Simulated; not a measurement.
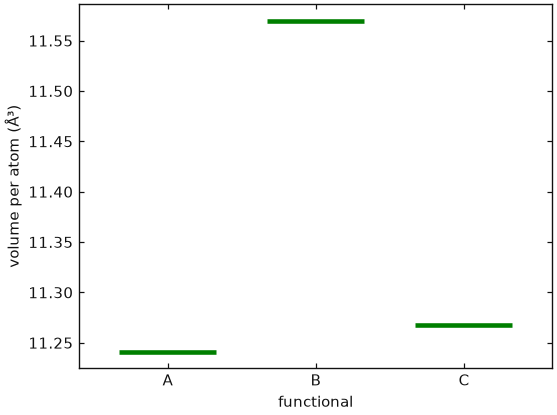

The picture above shows the volume per atom by functional for HfSiO₄. The labels are replaced by letters. In alphabetical order the cases are: PBE; PBEsol; r2SCAN.

Computed with an electronic-structure code: relaxed lattice of one prototype by several density functionals, zero stress, symmetry kept, spin-unpolarised plane waves.

prototype anatase host; atoms in cell 6; periodic directions 3.

Question: Which letter stands for which functional?

Answer: A: r2SCAN (11.2 Å³); B: PBE (11.6 Å³); C: PBEsol (11.3 Å³).

Cost: 3 timed runs behind this (inputs of 6 atoms) took 19 to 45 s of wall time each, on 4 threads of Arm Neoverse V2. The machines were shared with other jobs. The program was a development build.
